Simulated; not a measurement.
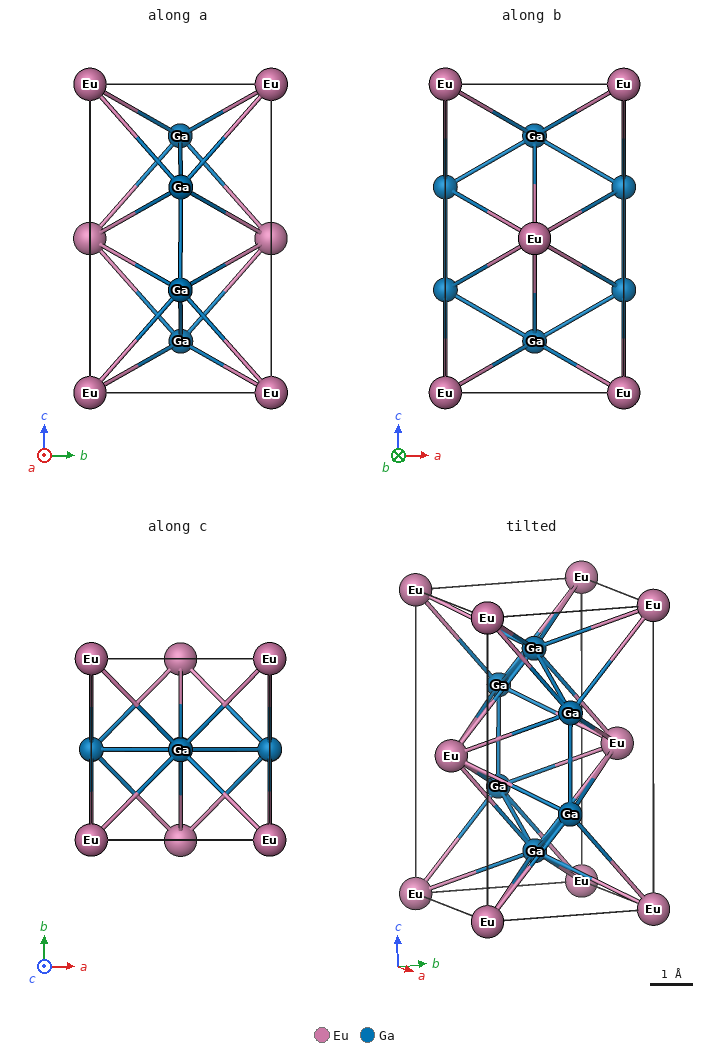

Shown here is a ball-and-stick view of the crystal, taken along the a axis, along the b axis, along the c axis and slightly off an axis. The frame is the unit cell; atoms at its boundary are shown with their periodic copies.

Lattice parameters: a = 4.338 Å, b = 4.409 Å, c = 7.500 Å, α = 90.01°, β = 90.04°, γ = 90.00°. Put a along x and b in the xy plane.

### Transcribe the picture into a POSCAR file, with free fractional coordinates to two decimals.

```
Eu Ga
1.0
     4.338    0.000    0.000
     0.000    4.409    0.000
    -0.005   -0.001    7.500
Eu Ga
2 4
Direct
  0.00 0.00 0.00
  0.50 0.00 0.50
  0.00 0.50 0.67
  0.50 0.50 0.83
  0.50 0.50 0.17
  0.00 0.50 0.33
```

The cell started as a structure type known for this compound. Atoms and cell were optimised with the program, DFT PBE, scalar-relativistic, plane waves, PAW.

Time and hardware: the PBE cell relaxation behind this (6 atoms in its input) needed 18 min (wall time) on 2 threads of Arm Neoverse V2, with a peak memory of 1.8 GiB. The host was shared with other jobs. The program was a development build.
